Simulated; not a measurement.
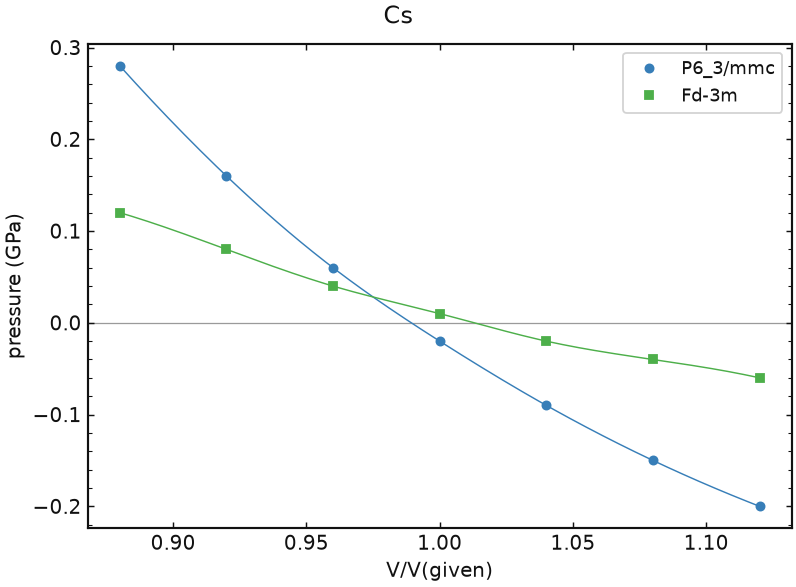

**Figure.** Pressure against V/V(given), with one curve for each structure, for Cs.

Settings that differ: P6_3/mmc: k mesh 8×8×4; Fd-3m: k mesh 6×6×6; V(given) differs: P6_3/mmc 110.45 Å³/atom, Fd-3m 169.18 Å³/atom.

The fitted equilibrium volumes, smallest first, are P6_3/mmc 109.5, Fd-3m 172.0 Å³/atom. The fitted bulk moduli, smallest first, are Fd-3m 0.76, P6_3/mmc 2.05 GPa. For P6_3/mmc, the pressure falls from 0.28 GPa at V/V(given) 0.88 to −0.20 GPa at 1.12, and changes sign near 0.99. For Fd-3m, the pressure falls from 0.12 GPa at V/V(given) 0.88 to −0.06 GPa at 1.12, and changes sign near 1.01.

Calculation: plane-wave DFT, scalar-relativistic PAW made under PBE with cores redone for the functional, no dispersion; the given relaxed cell is scaled uniformly, energy at zero smearing counts from the unscaled cell, pressure at the given Fermi-Dirac smearing is positive in compression. Level: PBEsol, no spin polarisation.

```csv
setting,value
wave cutoff,420 eV
smearing width,0.1 eV
```

Cost: 14 timed runs behind this (PBEsol equation of state; inputs of 2 atoms) took 2.3 to 6.6 s of wall time each (median 3.4 s), on 2 threads (processor not recorded). The program was a development build.
